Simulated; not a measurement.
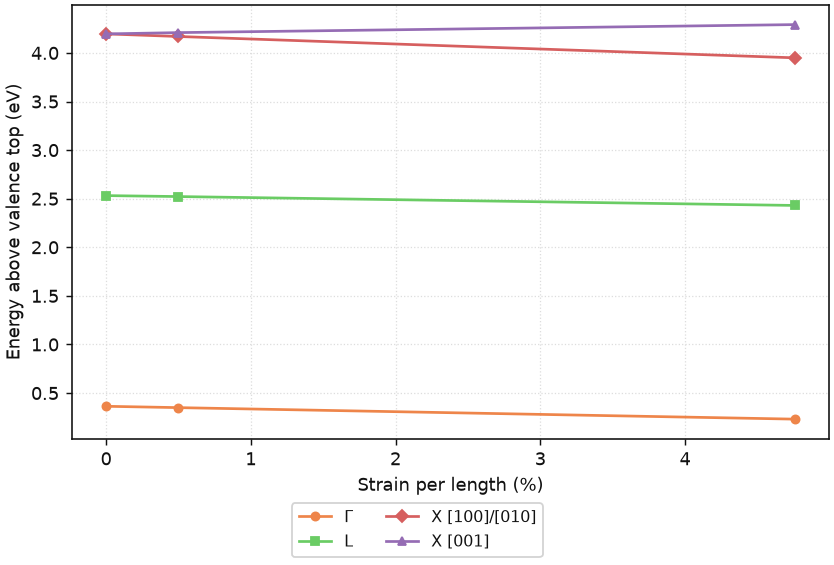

Lowest conduction level at each named k point, counted from the valence-band top at Γ.

System: zincblende HgS, space group F-43m (No. 216), 2 atoms in the primitive cell, relaxed with r2SCAN; unstrained, cubic a = 5.930 Å. The cell is strained along z with the other two lengths held; symmetry fixes the atoms. Points keep the names of the unstrained cell; those that the strain makes unlike carry their directions on the cubic axes x, y, z. HSE06, built-in PAW set, no spin polarisation, no spin-orbit coupling, 6×6×6 k mesh, 420 eV cutoff, Fermi-Dirac smearing of 0.02 eV.

Question: How does the strain split the X points of the conduction band?

Answer: Unstrained, the X points are equivalent. At +4.76 % the lowest conduction level is 3.95 eV at X [100]/[010] and 4.29 eV at X [001] above the valence top, a splitting of 0.34 eV, or 72 meV for each 1 % of strain on average.

Question: Which of these conduction levels is lowest, and does that change?

Answer: The lowest is the one at Γ, over the whole range, so among these points the gap stays direct.

The values:
```
 strain  Γ (eV)  L (eV)  X [100]/[010] (eV)  X [001] (eV)
    0 %    0.36    2.53                4.20          4.20
 +0.5 %    0.35    2.52                4.17          4.21
+4.76 %    0.23    2.43                3.95          4.29
```

The strain splits the threefold valence top at Γ, and levels count from its highest part. Spin-orbit coupling is left out, which matters for Hg. The k mesh is thin for exact exchange. The PAW data sets were made with another functional. The usual form of HgS is cinnabar.

Run times: 3 timed runs behind this (HSE06 single point; inputs of 2 atoms) needed 33 to 96 s of wall time each, on 2 to 4 threads (processor not recorded). The program was a development build.
